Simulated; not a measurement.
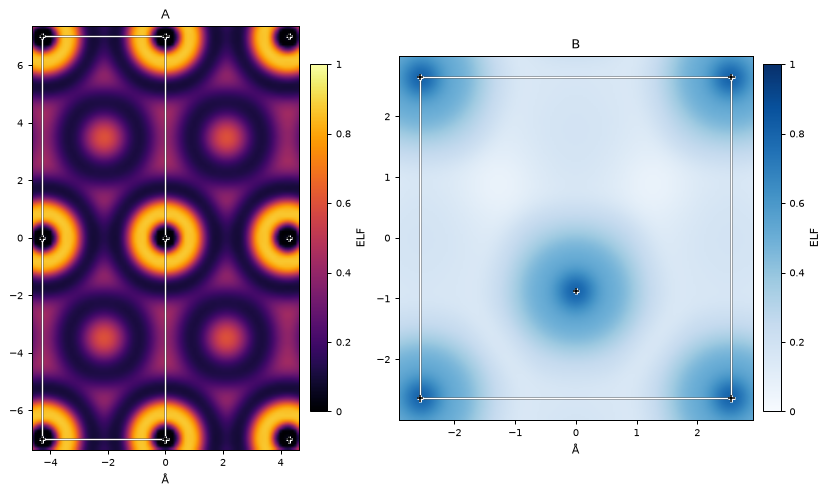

The ELF of 2 systems, each on a plane through atoms (crosses mark nuclei in the plane).

All numbers below come from an electronic-structure code, DFT, PBEsol, plane waves (420 eV) with PAW, scalar-relativistic.

System 1: Hg, the (110) plane of the conventional cell. Space group P6₃/mmc; set up as Hg, hcp; a generated structure, not necessarily the stable one; changed on purpose from its base cell (volume × 0.88); computed pressure about 7 GPa in this cell.

```
Hg
1.0
     3.05724    0.00000    0.00000
    -1.52862    2.64765    0.00000
     0.00000    0.00000    5.12536
Hg
2
Direct
  0.33333 0.66667 0.25000
  0.66667 0.33333 0.75000
```

System 2: Ba, the (100) plane of the conventional cell. Space group P6₃/mmc; set up as Ba, dhcp; a generated structure, not necessarily the stable one; changed on purpose from its base cell (volume × 0.96).

```xyz
4
Lattice="4.2971 0.0000 0.0000 -2.1485 3.7214 0.0000 0.0000 0.0000 14.0234" Properties=species:S:1:pos:R:3 pbc="T T T"
Ba    0.0000    0.0000    0.0000
Ba    0.0000    0.0000    7.0117
Ba    0.0000    2.4809    3.5058
Ba    2.1486    1.2405   10.5175
```

> Which map belongs to which system?

Panel A is system 2, Ba: the plane holds Ba. Ba–Ba (4.30 Å): the ELF is about 0.15 at the midpoint (no localised pair shows between them). Panel B is system 1, Hg: the plane holds Hg. Hg–Hg (3.11 Å): the ELF is about 0.15 at the midpoint; no shared electron pair shows on this line.

Cost: of two timed runs behind this (PBEsol equation of state; inputs of 2 to 4 atoms), the shorter needed 7.2 s of wall time and the longer 9.2 s, on 2 threads of Arm Neoverse V1 (where recorded). Some hosts were shared, so the times are rough. The program was a development build.
